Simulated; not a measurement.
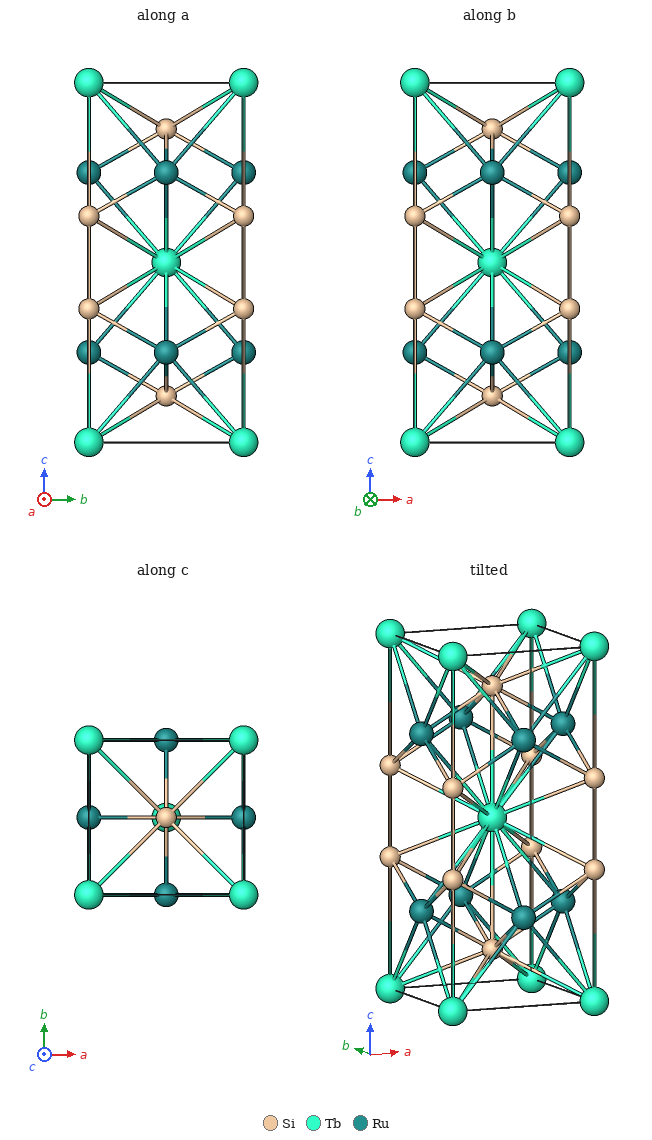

Ball-and-stick drawing of the structure, looking along the a axis, along the b axis, along the c axis and slightly off an axis. The parallelepiped is the conventional unit cell.

Lattice parameters: a = 4.1908 Å, b = 4.1908 Å, c = 9.7413 Å, α = 90.000°, β = 90.000°, γ = 90.000°.

Question: Set out the cell and atoms as a CIF with its space group and independent sites, with free fractional coordinates to two decimals.

Answer:
```cif
data_structure
_symmetry_space_group_name_H-M 'I 4/m m m'
_symmetry_Int_Tables_number 139
_cell_length_a 4.1908
_cell_length_b 4.1908
_cell_length_c 9.7413
_cell_angle_alpha 90.000
_cell_angle_beta 90.000
_cell_angle_gamma 90.000
_cell_volume 171.08
loop_
_atom_site_label
_atom_site_type_symbol
_atom_site_symmetry_multiplicity
_atom_site_Wyckoff_symbol
_atom_site_fract_x
_atom_site_fract_y
_atom_site_fract_z
_atom_site_occupancy
Si1 Si 4 e 0.00 0.00 0.37 1
Tb1 Tb 2 a 0.00 0.00 0.00 1
Ru1 Ru 4 d 0.00 0.50 0.25 1
```

This is a generated cell, made by putting these elements into a known structure type (the compound may or may not exist in this form), not relaxed. The program was used for an electronic-structure calculation on it.

At this level of theory the cell isn't at rest (stretched, at -6 GPa), so its distances can differ from those at equilibrium, the more so the softer the solid.

The run behind this (10 atoms in its input) took 12 min on 2 threads (processor not recorded). The program was a development build.
